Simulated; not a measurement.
**MgHg3Te4: density, localisation and related maps**

Input file:

```
crystal:
  lattice:
    - [6.5456024066, 0.0, 0.0]
    - [0.0, 6.5456024066, 0.0]
    - [0.0, 0.0, 6.5456024066]
  atoms:
    - { symbol: Mg, position: [0.0, 0.0, 0.0] }
    - { symbol: Te, position: [0.2472043424, 0.2472043424, 0.2472043424] }
    - { symbol: Hg, position: [0.5, 0.5, 0.0] }
    - { symbol: Te, position: [0.7527956576, 0.7527956576, 0.2472043424] }
    - { symbol: Hg, position: [0.5, 0.0, 0.5] }
    - { symbol: Te, position: [0.7527956576, 0.2472043424, 0.7527956576] }
    - { symbol: Hg, position: [0.0, 0.5, 0.5] }
    - { symbol: Te, position: [0.2472043424, 0.7527956576, 0.7527956576] }
kpoints:
  mp_grid: { grid: [4, 4, 4] }
  band_path:
    path:
      - [[0.0, 0.0, 0.0], [-9.967311425063e-52, 0.5, 7.8462217468e-35], [0.5, 0.5, 2.727817336494e-35], [0.0, 0.0, 0.0], [0.5, 0.5, 0.5], [-9.967311425063e-52, 0.5, 7.8462217468e-35]]
      - [[0.5, 0.5, 0.5], [0.5, 0.5, 2.727817336494e-35]]
    npoints: 10
hamiltonian:
  xc: pbe
scf:
  occupations: { method: fermi_dirac, width: 0.02 }
  n_extra_bands: 6
output:
  forces: true
  stress: true
  eigenvalues: true
  write_density: true
  write_potential: true
  elf: true
  volumetric_format: npy
```

Run with:

```sh
dft run input.yaml --threads 2 --pin off --max-ram 18432MiB --backend cpu --events-out ev --progress --plain --runs-dir out
```

Below, planes, directions and counts refer to the conventional cell (a = 6.55 Å, b = 6.55 Å, c = 6.55 Å, α = 90.00°, β = 90.00°, γ = 90.00°).

Space group P-43m; started from the ordered alloy on zincblende lattice prototype, which need not be the ambient phase.

Level of theory: DFT, PBE, plane waves, PAW.

Core electrons are frozen (PAW), and the valence fields are smoothed inside the atomic spheres.

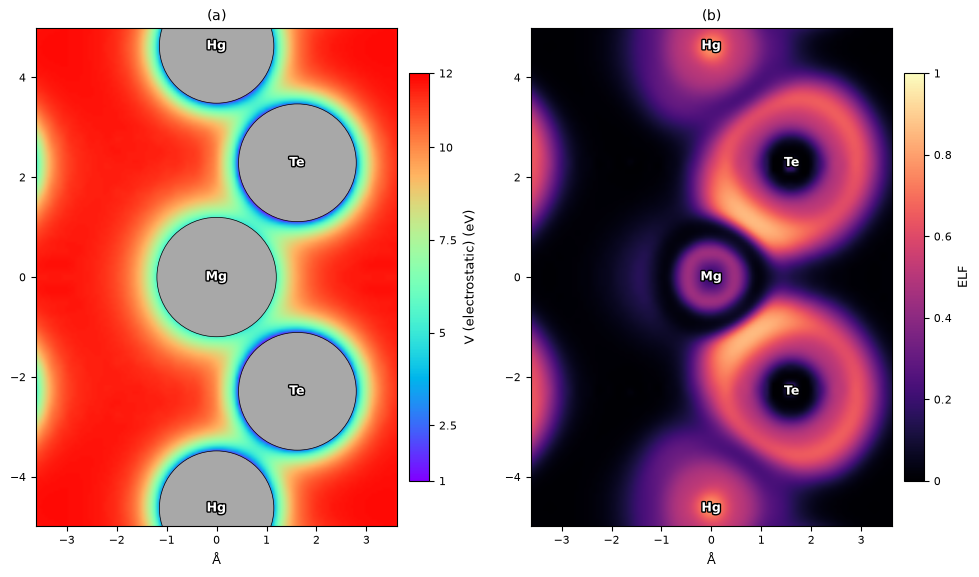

Figure 1. (a) electrostatic potential (local pseudopotential plus Hartree) felt by an electron; (b) electron localisation function on the (11̄0) plane of the conventional cell. Grey discs cover the atomic cores in the potential map.

> Interpret the plot.

The plane passes through Mg, Te and Hg nuclei. Mg–Te (2.80 Å): the ELF peaks at about 0.85 in the valence shell of Te, 1.4 Å from its nucleus, and is about 0.85 at the midpoint. Hg–Te (2.85 Å): the ELF is about 0.40 at the midpoint and 0.25 at its lowest between the atoms. The features right at Hg lie inside the PAW spheres, where the map follows smoothed inner orbitals and isn't to be read closely. Outside the cores the potential energy rises away from the atoms and is highest about 2.9 Å from the nearest atoms; its zero is arbitrary.

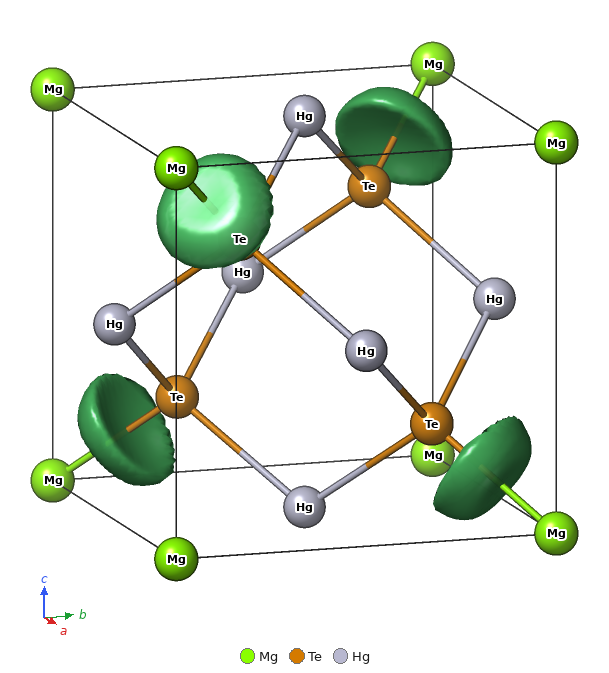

Figure 2. Isosurface of the ELF at 0.7 (green), seen slightly off an axis. Core shells and regions of very low density are left out. Sticks mark near contacts.

> Identify the bonds, lone pairs and shells in this picture.

The ELF exceeds this value in four lobes of the valence shell of Te pointing towards Mg (polar bonds), counted in one cell of 8 atoms. Any copies at cell faces, edges or corners count once.

Cost: the PBE band structure behind this (8 atoms in its input) took 27 s of wall time on 2 threads of AMD EPYC 7R13 (Zen 3), with a peak memory of 1.2 GiB. The host was shared, and the program was a development build.
